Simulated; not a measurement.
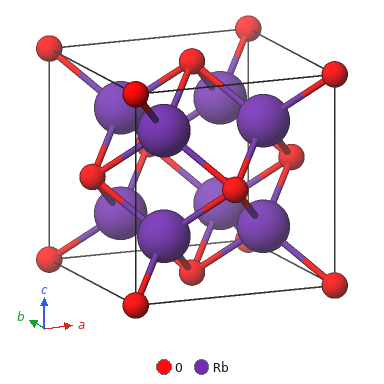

System: Rb₂O, space group Fm-3m (No. 225) (cell built by us, not taken from a database). The picture shows the conventional cell.

Structure:
```
CELL_PARAMETERS angstrom
0.00000 3.20940 3.20940
3.20940 0.00000 3.20940
3.20940 3.20940 0.00000
ATOMIC_POSITIONS crystal
O 0.00000 0.00000 0.00000
Rb 0.25000 0.25000 0.25000
Rb 0.75000 0.75000 0.75000
```

Computed with an electronic-structure code: infrared-active and silent optical phonons at the zone centre of an insulator with atoms at rest in the given cell, intensity summed over the level, zero macroscopic field, imaginary frequencies are negative; PAW. Level: LDA, no spin polarisation.

- wave cutoff: 420 eV
- k mesh: 8×8×8
- occupations: fixed
- pressure: 2.1 GPa

What does the calculation give for the infrared spectrum of the zone-centre phonons?

The strongest infrared line is at 225.1 cm⁻¹, the only infrared-active level.

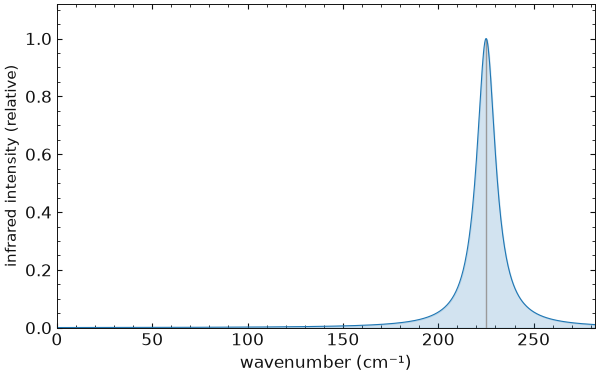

Lines are broadened by Lorentzians of 12 cm⁻¹ full width; the spectrum is scaled to its strongest line. These are zero-field (TO) frequencies; inactive modes don't show.

Timing: the LDA phonon run behind this needed 2.3 min on one thread (processor not recorded). Command: `dft run input.yaml --threads 1 --pin off --max-ram 1228MiB --backend cpu --events-out ev --progress --plain --runs-dir out`. The program was a development build.
